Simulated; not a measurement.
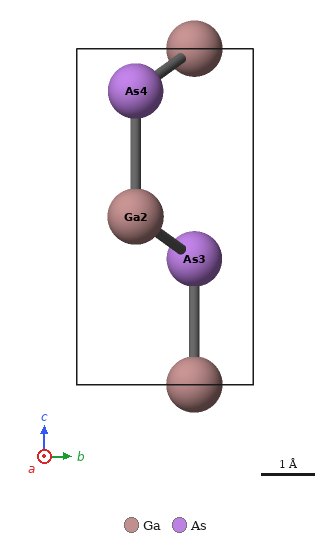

**Figure 1.** The structure as given in the input (ball-and-stick view of the cell of the calculation, along the a axis; atoms are numbered from 1 in the order of the input). Near neighbours in the crystal (not all of them lie inside the picture): Ga has 4 As at 2.38 to 2.39 Å; As has 4 Ga at 2.38 to 2.39 Å.

## What a change does: single-point calculation on GaAs

System: GaAs (P6₃mc, 4 atoms in the cell).
Method of run A: DFT, PBE, plane waves, PAW, no spin polarisation.

The structure was built on a prototype by a generator. The geometry comes from this level: r2SCAN (a point of a series of volumes). Text and figures count atoms from 1; the logs count them from 0 in places.

Input, run A:
```yaml
crystal:
  lattice:
    - [3.8849014378, 0.0, 0.0]
    - [-1.9424507189, 3.3644233363, 0.0]
    - [0.0, 0.0, 6.4040756844]
  atoms:
    - { symbol: Ga, position: [0.3333333333, 0.6666666667, 0.0005888406] }
    - { symbol: Ga, position: [0.6666666667, 0.3333333333, 0.5005888406] }
    - { symbol: As, position: [0.3333333333, 0.6666666667, 0.3744111594] }
    - { symbol: As, position: [0.6666666667, 0.3333333333, 0.8744111594] }
kpoints:
  mp_grid: { grid: [6, 6, 2] }
hamiltonian:
  xc: pbe
scf:
  occupations: { method: fermi_dirac, width: 0.02 }
  n_extra_bands: 5
output:
  forces: true
  stress: true
  eigenvalues: true
basis:
  ecutwfc: 260
```

Launched with:
```bash
dft run input.yaml --threads 2 --pin off --max-ram 2764MiB --backend cpu --events-out ev --progress --plain --runs-dir out
```

Hardware: 2 threads of Arm Neoverse N1, 24 GiB of memory available, shared host.

Output, shortened to warnings, some set-up lines, iterations and results (run A):
```
Warning: basis.ecutwfc = 260 eV is below the records' recommended 420 eV, and the density's cutoff is lower with it unless basis.ecutrho_ratio is high enough to keep the records' density cutoff: compare with a run at a higher cutoff
Basis set: ecut = 260 eV, 785 PW (Γ), exchange–correlation on 48×48×72 points (8 copies of the dense FFT grid, shifted against one another)
Symmetry: 12 space group operations
k-points: 14 of 72
Initial density: superposition of atomic densities (neutral atoms: chi_scale 0, normalization atom), corrected by the library's trained network
[...]
SCF iter   1: F=—  HF=-17277.116496 eV  |F-HF|=—  |Δ(HF+E_count)|=         —  Δρ=5.26e-3  dr2=1.01e-2  ethr=1.77e-3  ⟨swp⟩=5.2  Hψ=1602  notcnv=0
SCF iter   2: F=—  HF=-17276.869409 eV  |F-HF|=—  |Δ(HF+E_count)|=   2.47e-1  Δρ=9.45e-3  dr2=4.17e-2  ethr=1.80e-5  ⟨swp⟩=3.5  Hψ=1296  notcnv=0  defer=13
SCF iter   3: F=—  HF=-17276.865238 eV  |F-HF|=—  |Δ(HF+E_count)|=   4.17e-3  Δρ=4.10e-3  dr2=8.14e-3  ethr=1.80e-5  ⟨swp⟩=2.0  Hψ=898  notcnv=0  defer=13
SCF iter   4: F=—  HF=-17276.861159 eV  |F-HF|=—  |Δ(HF+E_count)|=   4.08e-3  Δρ=6.64e-4  dr2=3.33e-4  ethr=1.45e-5  ⟨swp⟩=2.4  Hψ=670  notcnv=0  defer=13
SCF iter   5: F=—  HF=-17276.860908 eV  |F-HF|=—  |Δ(HF+E_count)|=   2.51e-4  Δρ=2.13e-4  dr2=1.82e-5  ethr=5.95e-7  ⟨swp⟩=2.0  Hψ=841  notcnv=0  defer=13
SCF iter   6: F=—  HF=-17276.860932 eV  |F-HF|=—  |Δ(HF+E_count)|=   2.42e-5  Δρ=2.93e-5  dr2=4.37e-7  ethr=3.25e-8  ⟨swp⟩=2.4  Hψ=855  notcnv=0  defer=13
SCF iter   7: F=-17276.860933 eV  HF=-17276.860933 eV  |F-HF|=3.69e-8  |Δ(HF+E_count)|=   1.92e-7  Δρ=4.80e-6  dr2=2.41e-8  ethr=1.79e-10  ⟨swp⟩=7.6  Hψ=1728  notcnv=0
SCF 1 converged in 7 iterations: F = -17276.860933 eV  dr2 = 2.41e-8
SCF converged after 7 iterations
Free energy (F): -17276.860933 eV
Harris-Foulkes:  -17276.860933 eV  (|F-HF|=3.69e-8)
Internal energy: -17276.860933 eV  (E = F + TS)
E sigma→0 (E₀):  -17276.860933 eV
Fermi energy:    9.801719 eV
--- Per-component energies (eV) ---
  E_band       = -601.876667
  E_kinetic    = 443.905619
  E_local      = -7636.551261  (includes V_loc(G=0)·N_el)
  E_nonlocal   = -449.954062
  E_hartree    = 3881.200076
  E_xc         = -298.724226
  E_vxc        = -277.365020  (∫ρ·V_xc dr)
  E_paw        = -7687.259114  (= ΣΔE_a)
  E_vpaw       = -444.266381  (= ΣTr[D̂ρ^β])
  E_aug_tail   = -0.040893  (compensation charges beyond the density's cutoff)
  E_ewald      = -5529.437073
  E_smearing   = -0.000000  (= −TS)
  E_closure    = -0.000000  (closes the sum)
  Σ components = -17276.860933   (vs F -17276.860933, Δ=0.00e0)
--- Forces (eV/Å), atoms counted from 1 ---
  atom   1  Ga     0.00000000    -0.00000000     0.02391363
  atom   2  Ga     0.00000000     0.00000000     0.02391363
  atom   3  As    -0.00000000    -0.00000000    -0.02392994
  atom   4  As    -0.00000000     0.00000000    -0.02392994
  max |Σ_I F_I| component: 3.26e-5 eV/Å
--- Stress (GPa, compression-positive) ---
       11.301803       0.000000       0.000000
       -0.000000      11.301803      -0.000000
        0.000000      -0.000000      10.901855
  P = ⅓ Tr σ = 11.1685 GPa (111.685 kbar)
```

The input of run B differs as follows (lines with − go, lines with + come):
```diff
-    - [3.8849014378, 0.0, 0.0]
-    - [-1.9424507189, 3.3644233363, 0.0]
-    - [0.0, 0.0, 6.4040756844]
+    - [4.148171819, 0.0, 0.0]
+    - [-2.0740859095, 3.5924221745, 0.0]
+    - [0.0, 0.0, 6.8380644158]
```

How does run B compare with run A?

With the same functional and potentials, run B lies 59.4 meV per atom lower. The gap of 0.89 eV on the mesh closes. The pressure goes from 11.17 to −4.14 GPa. The volume per atom goes from 20.93 to 25.48 Å³. The number of SCF iterations is the same. The plane waves at Γ go from 785 to 989.

Output, shortened to warnings, some set-up lines, iterations and results (run B):
```
Warning: basis.ecutwfc = 260 eV is below the records' recommended 420 eV, and the density's cutoff is lower with it unless basis.ecutrho_ratio is high enough to keep the records' density cutoff: compare with a run at a higher cutoff
Basis set: ecut = 260 eV, 989 PW (Γ), exchange–correlation on 48×48×72 points (8 copies of the dense FFT grid, shifted against one another)
Symmetry: 12 space group operations
k-points: 14 of 72
Initial density: superposition of atomic densities (neutral atoms: chi_scale 0, normalization atom), corrected by the library's trained network
[...]
SCF iter   1: F=—  HF=-17277.358385 eV  |F-HF|=—  |Δ(HF+E_count)|=         —  Δρ=4.98e-3  dr2=1.28e-2  ethr=1.77e-3  ⟨swp⟩=5.2  Hψ=1586  notcnv=0
SCF iter   2: F=—  HF=-17277.371186 eV  |F-HF|=—  |Δ(HF+E_count)|=   1.28e-2  Δρ=2.05e-2  dr2=2.34e-1  ethr=2.29e-5  ⟨swp⟩=3.0  Hψ=1401  notcnv=0  defer=13
SCF iter   3: F=—  HF=-17277.103756 eV  |F-HF|=—  |Δ(HF+E_count)|=   2.67e-1  Δρ=1.85e-3  dr2=4.59e-3  ethr=2.29e-5  ⟨swp⟩=3.0  Hψ=1207  notcnv=0  defer=13
SCF iter   4: F=—  HF=-17277.098879 eV  |F-HF|=—  |Δ(HF+E_count)|=   4.88e-3  Δρ=7.10e-4  dr2=9.03e-4  ethr=8.20e-6  ⟨swp⟩=2.0  Hψ=758  notcnv=0  defer=13
SCF iter   5: F=—  HF=-17277.098370 eV  |F-HF|=—  |Δ(HF+E_count)|=   5.10e-4  Δρ=1.07e-4  dr2=9.13e-6  ethr=1.61e-6  ⟨swp⟩=2.0  Hψ=842  notcnv=0  defer=13
SCF iter   6: F=—  HF=-17277.098357 eV  |F-HF|=—  |Δ(HF+E_count)|=   1.33e-5  Δρ=8.66e-6  dr2=4.41e-8  ethr=1.79e-10  ⟨swp⟩=6.7  Hψ=2117  notcnv=0
SCF iter   7: F=-17277.098357 eV  HF=-17277.098357 eV  |F-HF|=2.97e-9  |Δ(HF+E_count)|=   2.16e-8  Δρ=2.33e-6  dr2=2.95e-9  ethr=7.88e-11  ⟨swp⟩=1.6  Hψ=1390  notcnv=0
SCF 1 converged in 7 iterations: F = -17277.098357 eV  dr2 = 2.95e-9
SCF converged after 7 iterations
Free energy (F): -17277.098357 eV
Harris-Foulkes:  -17277.098357 eV  (|F-HF|=2.97e-9)
Internal energy: -17277.097580 eV  (E = F + TS)
E sigma→0 (E₀):  -17277.097968 eV
Entropy (-TS):   -0.000777 eV (-0.194 meV/atom)
Fermi energy:    6.698480 eV
--- Per-component energies (eV) ---
  E_band       = -727.692314
  E_kinetic    = 433.383422
  E_local      = -8206.894516  (includes V_loc(G=0)·N_el)
  E_nonlocal   = -449.353009
  E_hartree    = 4106.614665
  E_xc         = -293.316015
  E_vxc        = -270.011466  (∫ρ·V_xc dr)
  E_paw        = -7688.986947  (= ΣΔE_a)
  E_vpaw       = -448.002827  (= ΣTr[D̂ρ^β])
  E_aug_tail   = -0.042704  (compensation charges beyond the density's cutoff)
  E_ewald      = -5178.502476
  E_smearing   = -0.000777  (= −TS)
  E_closure    = -0.000000  (closes the sum)
  Σ components = -17277.098357   (vs F -17277.098357, Δ=0.00e0)
--- Forces (eV/Å), atoms counted from 1 ---
  atom   1  Ga     0.00000000    -0.00000000     0.02148841
  atom   2  Ga    -0.00000000     0.00000000     0.02148841
  atom   3  As     0.00000000    -0.00000000    -0.02149042
  atom   4  As    -0.00000000     0.00000000    -0.02149042
  max |Σ_I F_I| component: 4.02e-6 eV/Å
--- Stress (GPa, compression-positive) ---
       -4.223436       0.000000       0.000000
        0.000000      -4.223436      -0.000000
        0.000000      -0.000000      -3.972241
  P = ⅓ Tr σ = -4.1397 GPa (-41.397 kbar)
```

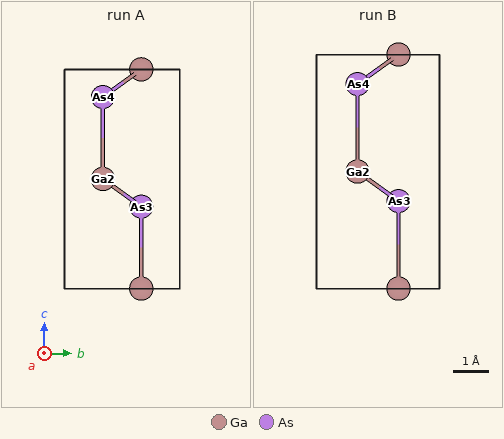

**Figure 2.** The two input geometries at one scale (ball-and-stick view of the cell of the calculation, along the a axis). The atoms keep their places relative to the cell (all moves are under 0.005 Å). Cell: a = b 3.885 → 4.148 Å (+6.8 %), c 6.404 → 6.838 Å (+6.8 %). Volume +21.7 %. Among the contacts that change: As–Ga 2.394 → 2.556 Å.

The two runs side by side:

| quantity | run A | run B |
| --- | --- | --- |
| outcome | converged | converged |
| free energy per atom (eV) | −4319.2152 | −4319.2746 |
| gap on the mesh (eV) | 0.89 | 0.00 |
| pressure (GPa) | 11.17 | −4.14 |
| volume per atom (Å³) | 20.93 | 25.48 |
| largest force (eV/Å) | 0.024 | 0.021 |
| SCF iterations | 7 | 7 |
| irreducible k-points | 14 | 14 |
| plane waves at Γ | 785 | 989 |
| wall time (shared host) | 1.9 s | 2.2 s |

For both runs: Warnings: the cutoff is below the recommended one.
